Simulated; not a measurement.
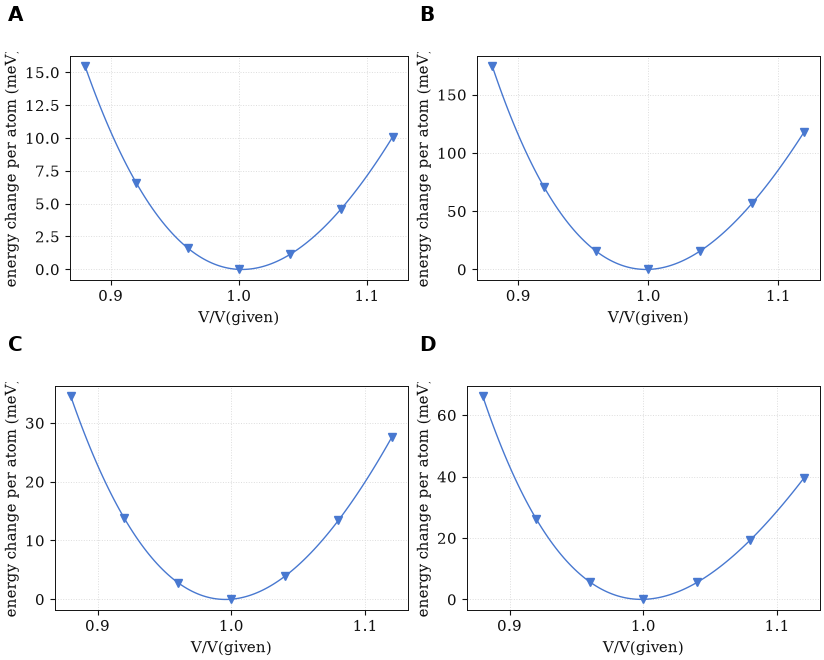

Each panel shows the energy change per atom against V/V(given) for one of these solids: Cd, Im-3m (No. 229), 21.3 Å³/atom; Fe, Fm-3m (No. 225), 9.9 Å³/atom; Li, P6_3/mmc (No. 194), 20.2 Å³/atom; Yb, P6_3/mmc (No. 194), 32.5 Å³/atom.

Computed with an electronic-structure code: plane-wave DFT, scalar-relativistic PAW made under PBE with cores redone for the functional, no dispersion; the given relaxed cell is scaled uniformly, energy at zero smearing counts from the unscaled cell, pressure at the given Fermi-Dirac smearing is positive in compression. Level: PBEsol, no spin polarisation.

Question: Which panel belongs to which solid?

Answer: A is Li (energy change per atom from 0.00 meV to 15.46 meV, V0 20.23 Å³/atom, B0 13.6 GPa); B is Fe (energy change per atom from 0 meV to 174 meV, V0 9.866 Å³/atom, B0 320 GPa); C is Yb (energy change per atom from 0.00 meV to 34.53 meV, V0 32.39 Å³/atom, B0 21 GPa); D is Cd (energy change per atom from 0.00 meV to 66.09 meV, V0 21.32 Å³/atom, B0 52.5 GPa).

For Fe, limits of the calculation: held non-magnetic: a magnetic state may lie lower.

Run times: 28 timed runs behind this (PBEsol equation of state) needed 0.76 to 10 s of wall time each (median 1.7 s), on 2 threads of Arm Neoverse V2 or Intel Xeon Platinum 8488C (Sapphire Rapids), where recorded. Some hosts were shared with other jobs. The program was a development build.
